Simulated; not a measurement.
**Run report: AgRhO₂, single-point calculation (part 1 of 2)**

- system: AgRhO₂ (4 atoms in the cell)
- method: DFT, HSE06, plane waves, PAW, no spin polarisation (unnamed code)

The structure was built on a prototype by a generator; it need not be a known phase. The geometry comes from this level: r2SCAN. Figures and captions count atoms from 1; the log counts them from 0 in places.

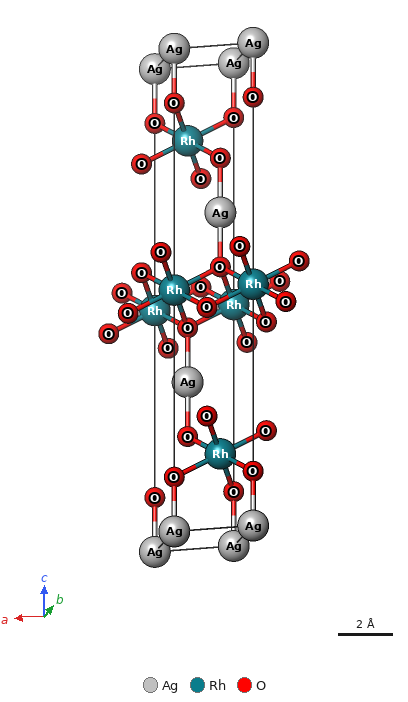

Fig. 1: The input geometry (ball-and-stick view of the cell 3 times as large as that of the calculation, set on its symmetry axes, seen at an oblique angle; bonded neighbours outside the cell are drawn too).

## Key numbers

- outcome: converged
- space group (tolerance 0.01 Å): R-3m (166)
- electrons treated: 48
- free energy: −15130.5762 eV
- Fermi energy: 12.139 eV
- gap on the k-point mesh: 2.24 eV
- pressure: −1.51 GPa
- largest force (length of the vector): 0.162 eV/Å
- hardware: 4 threads of Arm Neoverse V1, 24 GiB of memory available, shared host
- wall time: 97 s (CPU time 6 min)
- peak memory: 2.5 GiB

## Notes

The program warns: the exchange loop's threshold is looser than advised for the stress; the SCF threshold is looser than advised for the printed stress.

## Input
```yaml
crystal:
  lattice:
    - [1.5372360577, 0.8875236517, 6.2287421687]
    - [-1.5372360577, 0.8875236517, 6.2287421687]
    - [0.0, -1.7750473035, 6.2287421687]
  atoms:
    - { symbol: Ag, position: [0.0, 0.0, 0.0] }
    - { symbol: Rh, position: [0.5, 0.5, 0.5] }
    - { symbol: O, position: [0.112579409, 0.112579409, 0.112579409] }
    - { symbol: O, position: [0.887420591, 0.887420591, 0.887420591] }
kpoints:
  mp_grid: { grid: [6, 6, 6] }
  band_path:
    path:
      - [0.0, 0.0, 0.0]
      - [0.5, 0.5, 0.5]
      - [0.8197980328, 0.1802019672, 0.5]
      - [0.5, -0.1802019672, 0.1802019672]
      - [0.5, 0.0, 0.0]
      - [0.3401009836, -0.3401009836, 0.0]
      - [0.6598990164, 0.0, 0.3401009836]
      - [0.5, 0.0, 0.5]
      - [-0.010417, 0.354167, -0.369792]
      - [0.096354, 0.414062, 0.414062]
      - [0.1, 0.4, 0.4]
    npoints: 1
hamiltonian:
  xc: hse06
scf:
  occupations: { method: fixed }
  n_extra_bands: 5
output:
  forces: true
  stress: true
  eigenvalues: true
```

Launch command:
```bash
dft run input.yaml --threads 4 --pin off --max-ram 5529MiB --backend cpu --events-out ev --progress --plain --runs-dir out
```

## The program's output
```
Warning: output.stress: scf.convergence.dr2_threshold = 1e-7 eV (the SCF's general default) is looser than the 4e-10 eV advised for a printed stress (1e-10 eV for each atom of the cell: 4). What an SCF threshold leaves in a stress goes as its square root, and in the free energy as the threshold itself, and one threshold admits the most on a small cell: of the crystals measured, under no hybrid functional and no lock of the moments, on runs that ended without the residual-converged pass, on stresses that held no estimate of that error, the worst erred by over 100 MPa in a component at 1e-7 eV an atom and by under 5 at 1e-10. Set scf.convergence.dr2_threshold to 4e-10 eV or tighter. The threshold is an SCF's pass mark: one that does not reach it within its budget of iterations ends unconverged, or closes short of it on a stop that the run arms, and scf.convergence.dr2_threshold's page says what that costs each kind of run
Warning: output.stress: scf.exx.energy_threshold = 1e-6 eV is looser than the 4e-8 eV advised for a stress under a hybrid functional (1e-8 eV for each atom of the cell: 4). Every SCF of the exchange loop can meet its threshold on dr2 while the loop round them stops early: no threshold on dr2 bounds what that leaves in the stress. Set scf.exx.energy_threshold to 4e-8 eV or tighter. The threshold is the loop's pass mark: a loop that does not reach it within its budget of cycles ends unconverged, and scf.exx.energy_threshold's page has the law
basis.fft_grid_basis auto: the FFT boxes are laid along the combinations [[1, 0, -1], [0, 1, -1], [0, 0, 1]] of the cell's own vectors, 3.074, 3.074 and 6.477 Å long. The dense box has 24×24×45 points. Along the cell's own vectors, as sized, it would have 45×45×45, 3.52 times as many. Of the 12 symmetry operations that the crystal satisfies within crystal.symmetry.tolerance (time reversal apart; of a slab, those that keep its plane) the dense box along the cell's own vectors carries 12, and the one as laid loses 8 of those. basis.fft_grid_basis: typed keeps the cell's own vectors: state it where this run's energies or levels are differenced outside the engine with another run's, or held beside a run that keeps those vectors.
scf.n_extra_bands = 5 over 24 filled bands (N_el = 48.0): the run solves 29 bands
Engine: dft, aarch64-unknown-linux-gnu
Pseudopotentials: kind: paw
Pseudopotential: Ag, paw, valence charge 19, recommended cutoff 420 eV (normal), Ag.paw
Pseudopotential: Rh, paw, valence charge 17, recommended cutoff 420 eV (normal), Rh.paw
Pseudopotential: O, paw, valence charge 6, recommended cutoff 420 eV (normal), O.paw
Functional definition: HSE06
  parameter a = 0.25
  parameter omega = 0.11/bohr
  exchange = pbe_x - a*pbe_x_sr(omega) + a*exact_x_sr(omega)
  correlation = pbe_c
davidson cushion auto → on  (no smearing: the cushion is to keep the highest requested band from converging to the state above it; pin scf.eigensolver.cushion to override)
Crystal: 4 atoms, lattice volume = 50.988 Å³
Basis set: ecut = 420 eV, 981 PW (Γ), FFT grids on a1−a3, a2−a3, a3, exchange–correlation on 48×48×90 points (8 copies of the dense FFT grid, shifted against one another)
Bands: 29, of which v1, the nominal top of the filled ones, is band 24 counted from 1 (23 counted from 0)
Symmetry: 12 space group operations
Space group: R-3m (ITA 166), of the structure as read, at distance tolerance 3.7e-5 Å
k-points: 32 of 216
Non-local potential: Ag, projectors of the file, l = 0: 3, l = 1: 2, l = 2: 2, l = 3: 1
Non-local potential: Rh, projectors of the file, l = 0: 3, l = 1: 2, l = 2: 2, l = 3: 1
Non-local potential: O, projectors of the file, l = 0: 2, l = 1: 2, l = 2: 1
PAW form: soft (Blöchl's): semilocal exchange-correlation on the pseudo side does not see the compensation charge
PAW frozen core: Ag, regenerated for the run's functional, and the local potential with it (the file was generated under x = pbe(κ = 0.804, μ = 0.2195149727645171), c = pbe(β = 0.06672455060314922))
PAW frozen core: Rh, regenerated for the run's functional, and the local potential with it (the file was generated under x = pbe(κ = 0.804, μ = 0.2195149727645171), c = pbe(β = 0.06672455060314922))
PAW frozen core: O, regenerated for the run's functional, and the local potential with it (the file was generated under x = pbe(κ = 0.804, μ = 0.2195149727645171), c = pbe(β = 0.06672455060314922))
PAW one-centre angular grid: Ag, 590 points (default); XC on 96 Gauss nodes
PAW one-centre angular grid: Rh, 590 points (default); XC on 64 Gauss nodes
PAW one-centre angular grid: O, 110 points (default); XC on 96 Gauss nodes
Initial density: superposition of atomic densities (neutral atoms: chi_scale 0, normalization atom), corrected by the library's trained network
Initial wavefunctions: pseudopotential atomic-orbital guess
Functional: x = pbe(κ = 0.804, μ = 0.2195149727645171), c = pbe(β = 0.06672455060314922), warm-up for x = pbe(κ = 0.804, μ = 0.2195149727645171) + 0.25 (exact − pbe) at short range (hse, ω = 0.20786987370883472 Å⁻¹), c = pbe(β = 0.06672455060314922); HSE06 as pw.x's `hse` composes it (authors' and Libxc's form: `xc: wpbeh`)
SCF iter   1: F=—  HF=-15125.522597 eV  |F-HF|=—  |Δ(HF+E_count)|=         —  Δρ=2.96e-3  dr2=2.01e-3  ethr=1.77e-3  ⟨swp⟩=7.1  Hψ=3906  notcnv=0
preconditioner: auto → none  [insulator: Δε(μ)=0.586 eV  Ē_g=10.334 eV  n_scr=16 (ndim 8)  ℏωp=29.4 eV  f_vac=0.029]
SCF iter   2: F=—  HF=-15125.523850 eV  |F-HF|=—  |Δ(HF+E_count)|=   1.25e-3  Δρ=2.56e-3  dr2=3.49e-3  ethr=4.19e-6  ⟨swp⟩=4.1  Hψ=2971  notcnv=0  defer=2
SCF iter   3: F=—  HF=-15125.523434 eV  |F-HF|=—  |Δ(HF+E_count)|=   4.16e-4  Δρ=1.08e-3  dr2=4.92e-4  ethr=4.19e-6  ⟨swp⟩=3.0  Hψ=2323  notcnv=0
iter 4 solved again at ethr=6.49e-8 eV; its pass at ethr=1.03e-6 eV (dr2=3.11e-5 eV) is discarded
SCF iter   4: F=-15125.523483 eV  HF=-15125.523473 eV  |F-HF|=9.79e-6  |Δ(HF+E_count)|=   3.95e-5  Δρ=4.29e-4  dr2=3.09e-5  ethr=6.49e-8  ⟨swp⟩=2.0  Hψ=4161  notcnv=0
SCF 1 stopped early in 4 iterations: F = -15125.523483 eV  dr2 = 3.09e-5
  greatest PAW one-centre occupation: 1.000 electrons in one spin orbital (limit 2), on the Ag atom at site 0 (counted from 0), in its partial waves of l = 0
Initial density: handed on by an earlier stage of this run
Initial wavefunctions: those handed on with the density
Functional: x = pbe(κ = 0.804, μ = 0.2195149727645171) + 0.25 (exact − pbe) at short range (hse, ω = 0.20786987370883472 Å⁻¹), c = pbe(β = 0.06672455060314922); HSE06 as pw.x's `hse` composes it (authors' and Libxc's form: `xc: wpbeh`)
Exchange kernel: α = 0.2500, screened, ω = 0.2079 Å⁻¹, Wigner–Seitz truncation, v(0) = 1043.5277 eV·Å³, q-mesh 6×6×6, nearest image of the exchange supercell L = 18.45 Å, pair-density grid 18×18×45, without the augmentation charges, whose exchange is taken in its separable form by FFT convolution over the k-point mesh (the finest that the files' search goes to), smooth part of the exact exchange by density-matrix convolution
Frozen-core exchange: fock
SCF iter   1: F=—  HF=-15130.572717 eV  |F-HF|=—  |Δ(HF+E_count)|=         —  Δρ=2.32e-2  dr2=2.02e-1  ethr=6.43e-7  ⟨swp⟩=6.8  Hψ=4577  notcnv=0
preconditioner: auto → none  [insulator: Δε(μ)=2.086 eV  Ē_g=12.509 eV  n_scr=16 (ndim 8)  ℏωp=29.4 eV  f_vac=0.030]
SCF iter   2: F=—  HF=-15130.551669 eV  |F-HF|=—  |Δ(HF+E_count)|=   2.10e-2  Δρ=1.65e-2  dr2=1.43e-1  ethr=6.43e-7  ⟨swp⟩=5.0  Hψ=4191  notcnv=0
SCF iter   3: F=—  HF=-15130.524585 eV  |F-HF|=—  |Δ(HF+E_count)|=   2.71e-2  Δρ=7.08e-3  dr2=1.94e-2  ethr=6.43e-7  ⟨swp⟩=4.9  Hψ=3828  notcnv=0
SCF iter   4: F=—  HF=-15130.577926 eV  |F-HF|=—  |Δ(HF+E_count)|=   5.33e-2  Δρ=6.65e-3  dr2=1.23e-2  ethr=6.43e-7  ⟨swp⟩=4.0  Hψ=3560  notcnv=0
SCF iter   5: F=—  HF=-15130.575113 eV  |F-HF|=—  |Δ(HF+E_count)|=   2.81e-3  Δρ=1.73e-3  dr2=5.90e-4  ethr=6.43e-7  ⟨swp⟩=4.0  Hψ=3130  notcnv=0
SCF iter   6: F=—  HF=-15130.576495 eV  |F-HF|=—  |Δ(HF+E_count)|=   1.38e-3  Δρ=1.00e-3  dr2=2.19e-4  ethr=6.43e-7  ⟨swp⟩=3.1  Hψ=2788  notcnv=0
SCF iter   7: F=-15130.576440 eV  HF=-15130.576436 eV  |F-HF|=3.43e-6  |Δ(HF+E_count)|=   5.81e-5  Δρ=9.22e-5  dr2=7.33e-6  ethr=4.28e-7  ⟨swp⟩=3.0  Hψ=2173  notcnv=0
SCF 2 stopped early in 7 iterations: F = -15130.576440 eV  dr2 = 7.33e-6
  Residual-converged pass: ⟨swp⟩=4.0  Hψ=3129  notcnv=0  max |occ|·‖R‖ = 6.5e-6 eV (tolerance 6.7e-6 eV)  dr2=7.38e-6  dr2_onsite=4.45e-7  max |Δocc| = 0.0e0
  greatest PAW one-centre occupation: 1.001 electrons in one spin orbital (limit 2), on the Ag atom at site 0 (counted from 0), in its partial waves of l = 0
hybrid outer 1: dexx = +6.507e-2 eV, tail = 1.73e-4 eV
Exchange kernel: α = 0.2500, screened, ω = 0.2079 Å⁻¹, Wigner–Seitz truncation, v(0) = 1043.5277 eV·Å³, q-mesh 6×6×6, nearest image of the exchange supercell L = 18.45 Å, pair-density grid 18×18×45, without the augmentation charges, whose exchange is taken in its separable form by FFT convolution over the k-point mesh (the finest that the files' search goes to), smooth part of the exact exchange by density-matrix convolution
Frozen-core exchange: fock
SCF iter   1: F=—  HF=-15130.576242 eV  |F-HF|=—  |Δ(HF+E_count)|=         —  Δρ=1.75e-4  dr2=4.64e-6  ethr=1.80e-6  ⟨swp⟩=3.0  Hψ=2323  notcnv=0
preconditioner: auto → none  [insulator: Δε(μ)=2.243 eV  Ē_g=12.484 eV  n_scr=16 (ndim 8)  ℏωp=29.4 eV  f_vac=0.038]
SCF iter   2: F=—  HF=-15130.576243 eV  |F-HF|=—  |Δ(HF+E_count)|=   1.41e-6  Δρ=6.40e-5  dr2=6.61e-7  ethr=9.01e-9  ⟨swp⟩=3.4  Hψ=2784  notcnv=0  defer=2
SCF iter   3: F=—  HF=-15130.576243 eV  |F-HF|=—  |Δ(HF+E_count)|=   8.99e-8  Δρ=2.56e-5  dr2=7.78e-8  ethr=1.13e-9  ⟨swp⟩=3.0  Hψ=2170  notcnv=0
SCF iter   4: F=—  HF=-15130.576243 eV  |F-HF|=—  |Δ(HF+E_count)|=   1.87e-7  Δρ=1.61e-5  dr2=1.33e-7  ethr=1.14e-10  ⟨swp⟩=3.7  Hψ=2946  notcnv=0  defer=6
SCF iter   5: F=—  HF=-15130.576243 eV  |F-HF|=—  |Δ(HF+E_count)|=   2.96e-8  Δρ=4.93e-6  dr2=1.85e-8  ethr=1.14e-10  ⟨swp⟩=3.0  Hψ=2784  notcnv=0
SCF iter   6: F=—  HF=-15130.576243 eV  |F-HF|=—  |Δ(HF+E_count)|=   4.47e-9  Δρ=6.08e-7  dr2=8.80e-10  ethr=3.23e-11  ⟨swp⟩=3.0  Hψ=2275  notcnv=0
SCF iter   7: F=-15130.576243 eV  HF=-15130.576243 eV  |F-HF|=1.76e-9  |Δ(HF+E_count)|=   3.59e-9  Δρ=2.03e-6  dr2=1.96e-9  ethr=1.70e-12 (applied; sched 1.00e-12)  ⟨swp⟩=4.5  Hψ=2824  notcnv=0
SCF 3 converged in 7 iterations: F = -15130.576243 eV  dr2 = 1.96e-9
  Residual-converged pass: ⟨swp⟩=2.1  Hψ=1873  notcnv=0  max |occ|·‖R‖ = 5.2e-7 eV (tolerance 5.5e-7 eV)  dr2=1.96e-9  dr2_onsite=1.11e-10  max |Δocc| = 0.0e0
hybrid outer 2: dexx = +2.594e-6 eV, tail = 1.11e-7 eV, Δε = 5.70e-3 eV (about 1.48e-4 eV left of the loop's levels), ΔF = 1.58e-3 eV/Å (tail 5.88e-4)
Exchange kernel: α = 0.2500, screened, ω = 0.2079 Å⁻¹, Wigner–Seitz truncation, v(0) = 1043.5277 eV·Å³, q-mesh 6×6×6, nearest image of the exchange supercell L = 18.45 Å, pair-density grid 18×18×45, without the augmentation charges, whose exchange is taken in its separable form by FFT convolution over the k-point mesh (the finest that the files' search goes to), smooth part of the exact exchange by density-matrix convolution
Frozen-core exchange: fock
SCF iter   1: F=—  HF=-15130.576244 eV  |F-HF|=—  |Δ(HF+E_count)|=         —  Δρ=7.60e-6  dr2=7.32e-9  ethr=1.16e-9  ⟨swp⟩=3.3  Hψ=2214  notcnv=0
SCF iter   2: F=-15130.576244 eV  HF=-15130.576244 eV  |F-HF|=5.91e-10  |Δ(HF+E_count)|=   4.55e-9  Δρ=2.12e-6  dr2=8.40e-10  ethr=1.23e-11  ⟨swp⟩=3.3  Hψ=2657  notcnv=0  defer=5
SCF 4 converged in 2 iterations: F = -15130.576244 eV  dr2 = 8.40e-10
  Residual-converged pass: ⟨swp⟩=3.0  Hψ=2287  notcnv=0  max |occ|·‖R‖ = 5.2e-7 eV (tolerance 5.4e-7 eV)  dr2=8.45e-10  dr2_onsite=9.69e-11  max |Δocc| = 0.0e0
```

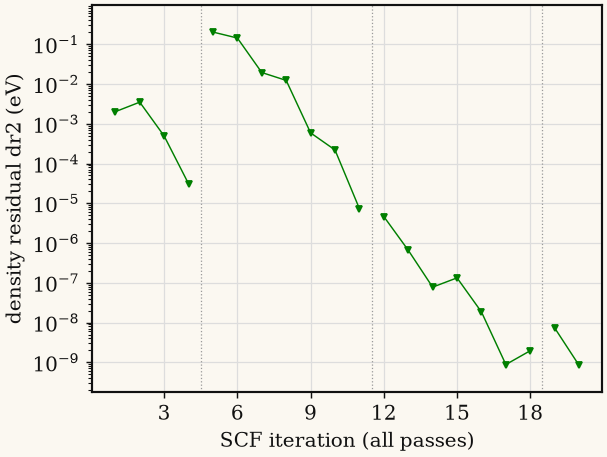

Fig. 2: Convergence of the self-consistent field: density residual dr2 against the SCF iteration. The run starts with a semilocal functional; after that each stretch between dotted lines is one SCF of the hybrid functional between two exact rebuilds of the exchange operator by the outer loop. Early passes are stopped at a loose threshold. The passes take 4, 7, 7 and 2 iterations.
